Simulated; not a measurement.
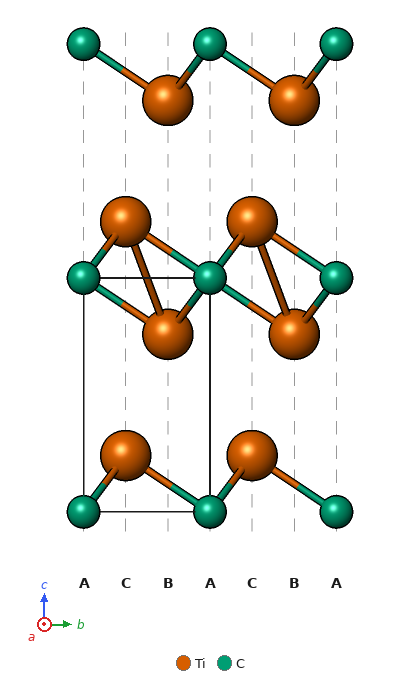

The picture looks along a close-packed row of the hexagonal mesh; c points upwards. The dashed lines mark the three columns A (0, 0), B (1/3, 2/3) and C (2/3, 1/3). The sequence starts with the first layer at or above the cell's origin.

Ti2C (space group P-3m1, No. 164): the end point of a relaxation with the program, DFT PBE+D3(BJ), scalar-relativistic, plane waves, PAW; the starting structure was generated, so it need not be a known form of this composition.

**List the layers of one repeat.**

C(A) – Ti(C) – Ti(B) (three layers in 4.85 Å).

The PBE+D3(BJ) cell relaxation behind this (3 atoms in its input) took 74 s (wall time) on one thread of Arm Neoverse V2, with a peak memory of 0.5 GiB. The host was shared, so the time is rough. The program was a development build.
